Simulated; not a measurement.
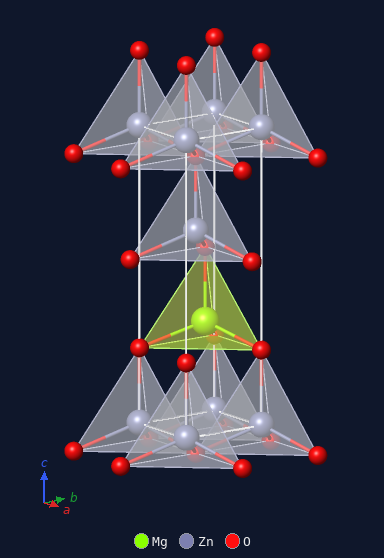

This polyhedral model is shown slightly off an axis. The edges of the conventional unit cell are marked. A few atoms beyond the faces are included.

MgZn2O3, space group P3m1 (No. 156), a = 3.268 Å, b = 3.268 Å, c = 7.964 Å, α = 90.00°, β = 90.00°, γ = 120.00°. Source of the structure: a structure type filled with these elements by a generator (whether the compound takes this form wasn't checked). Earlier steps of the study may have refined or changed the cell and positions. It was run through an electronic-structure code as a DFT input.

This one geometry was computed with an electronic-structure code (DFT, plane waves, PAW) at three levels of theory: r2SCAN, PBEsol and PBE.

> Which level gives the highest pressure at this volume, and what does that say about its equilibrium volume?

Highest: PBE (0.0 GPa), which points to the largest equilibrium volume. Lowest, with the smallest volume: r2SCAN (-5.1 GPa) and PBEsol (-4.9 GPa). Levels within 0.5 GPa of each other can't be told apart.

> How does the band gap change with the level of theory?

PBEsol: a gap of 1.13 eV, direct; PBE: a gap of 1.24 eV, direct; r2SCAN: a gap of 1.69 eV, direct.

> Collect the results in a table.

| level | cutoff (eV) | k-mesh of the run's cell | gap (eV) | pressure (GPa) |
| --- | --- | --- | --- | --- |
| r2SCAN | 500 | 12×12×4 | 1.69 | -5.1 |
| PBEsol | 420 | 12×12×4 | 1.13 | -4.9 |
| PBE | 420 | 12×12×4 | 1.24 | 0.0 |

Gaps are taken on the k-mesh or band path of each run.

Wall times with 6 atoms in the input: PBEsol single point, 3.2 min; PBE single point, 3.6 min; r2SCAN single point, 4.3 min. They ran on one thread of AMD EPYC (Zen 3). Launch command: `dft run input.yaml --threads 1 --pin off --max-ram 2560MiB --backend cpu --events-out ev --progress --plain --runs-dir out`. Each time covers all that its run computed. The hosts were shared, and the program was a development build.
